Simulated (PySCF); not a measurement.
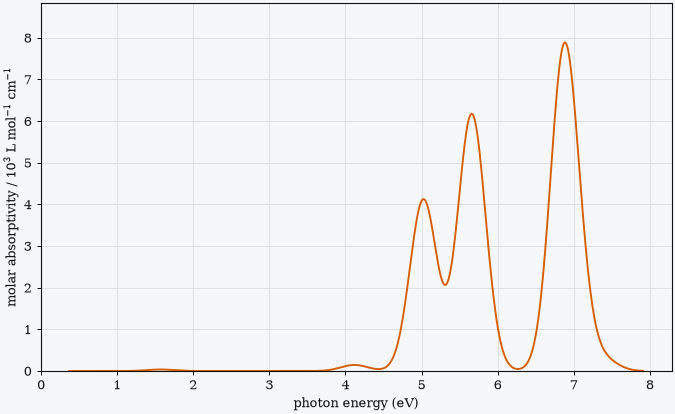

Vertical TDDFT excitations, PBE0/aug-cc-pVTZ with PySCF, at a PBE0-D3(BJ)/def2-TZVP geometry (no frequency check), gas phase. The lowest 10 singlet states are shown; each is broadened by a Gaussian of 1/e half-width 0.25 eV.

Question: Whose absorption spectrum is this?
A. C₂H₂Cl₂, SMILES Cl/C=C\Cl
B. C₂F₃N, SMILES N#CC(F)(F)F
C. PHS, SMILES P=S

Answer: Option C. Its lowest singlet lies at 1.57 eV (f = 0.001) and the brightest of those computed is S7 at 6.86 eV (181 nm), f = 0.109, mainly HOMO → LUMO+3 (90 %).

Note: states above the negative HOMO energy depend on the basis; core orbitals are frozen in the response.

Cost: 3 timed runs behind this (TDDFT PBE0/aug-cc-pVTZ; inputs of 3 to 6 atoms) needed 6.7 to 39 s of wall time each, on one thread of Arm Neoverse N1 or Arm Neoverse V1. The hosts were shared, so the times are rough.
